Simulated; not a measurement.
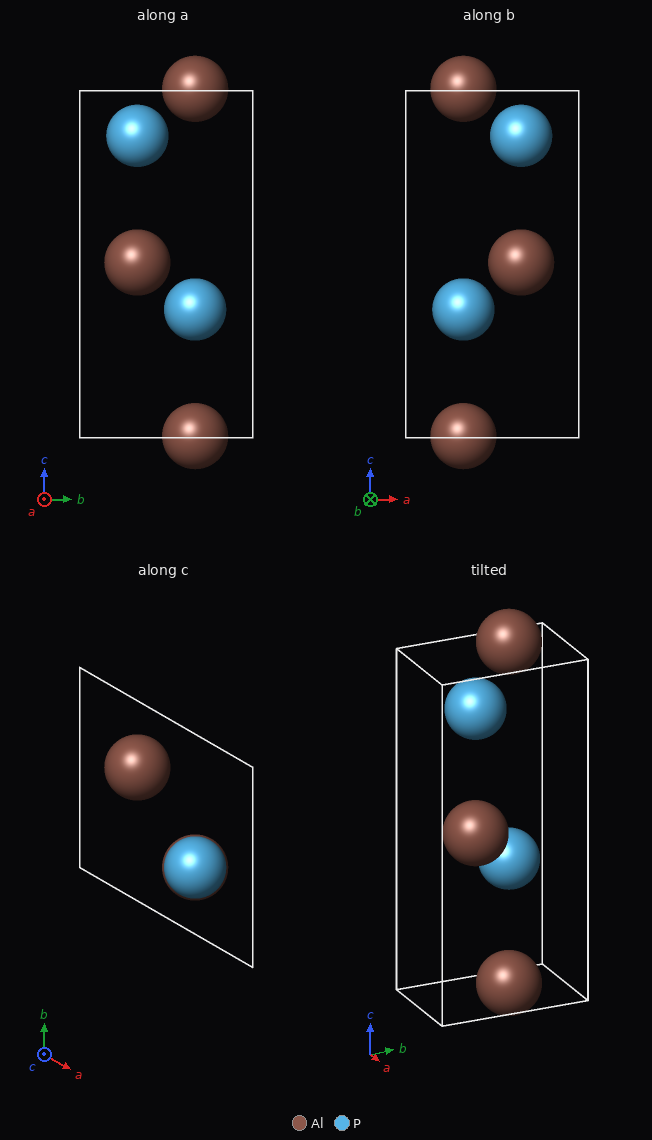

Spheres-only model, viewed along the a axis, along the b axis, along the c axis and slightly off an axis. Thin lines show the conventional unit cell, with boundary atoms drawn in all their periodic places.

Lattice parameters: a = 3.6593 Å, b = 3.6593 Å, c = 6.3521 Å, α = 90.000°, β = 90.000°, γ = 120.000°.

Give the structure in the form of a CIF in P1 with every atom of the cell, with free fractional coordinates to two decimals.

```cif
data_structure
_symmetry_space_group_name_H-M 'P 1'
_symmetry_Int_Tables_number 1
_cell_length_a 3.6593
_cell_length_b 3.6593
_cell_length_c 6.3521
_cell_angle_alpha 90.000
_cell_angle_beta 90.000
_cell_angle_gamma 120.000
_cell_volume 73.66
loop_
_atom_site_label
_atom_site_type_symbol
_atom_site_fract_x
_atom_site_fract_y
_atom_site_fract_z
_atom_site_occupancy
Al1 Al 0.3333 0.6667 0.01 1
Al2 Al 0.6667 0.3333 0.51 1
P1 P 0.3333 0.6667 0.37 1
P2 P 0.6667 0.3333 0.87 1
```

The starting point was a structure type filled with these elements by a generator (whether the compound takes this form wasn't checked). The cell was then strained or its atoms displaced on purpose. The program was used for an electronic-structure calculation on it.

At this level of theory the cell isn't at rest (compressed, at 12 GPa), so its distances can differ from those at equilibrium, the more so the softer the solid.

Run time: the HSE06 single point behind this (4 atoms in its input) took 39 s of wall time on 4 threads (processor not recorded). The program was a development build.
